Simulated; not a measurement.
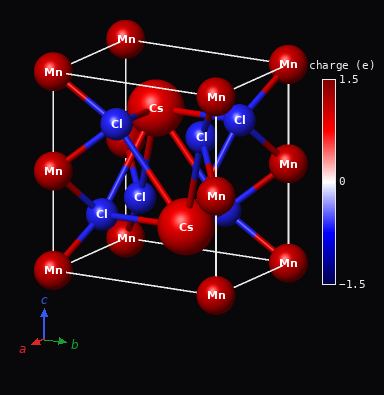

Ball-and-stick representation of a periodic structure, projected slightly off an axis. Atoms at the boundary of the simulation cell (the box) are drawn once for each face, edge or corner they touch. The atoms of this CsMnCl$_{3}$ cell are coloured by their Bader charge.

Electronic-structure method: unnamed code, DFT, PAW plane waves, PBEsol. Parameters: a 420 eV plane-wave basis, a 6×6×6 sampling of the Brillouin zone, Fermi-Dirac smearing of 0.035 eV, no spin polarisation (a spin-restricted run, not always the ground state).

**Describe the charge distribution among the elements.**

Most positive: Mn; most negative: Cl. Charges: about Cs +0.9 e; Mn +1.0 e; Cl -0.6 e.

Note that this is a generated cell, made by putting these elements into a known structure type (the compound may or may not exist in this form), and that it hasn't been relaxed. A calculation with the program used it as input.

At this level of theory the cell isn't at rest (stretched, at -6 GPa and force components up to 1.4 eV/Å), so its distances can differ from those at equilibrium, the more so the softer the solid.

Timing: the run behind this (10 atoms in its input) took 1.9 min on one thread of Arm Neoverse V2, with a peak memory of 0.88 GiB. Launch command: `dft run input.yaml --threads 1 --pin off --max-ram 2560MiB --backend cpu --events-out ev --progress --plain --runs-dir out`. The host was shared with other jobs. The program was a development build.
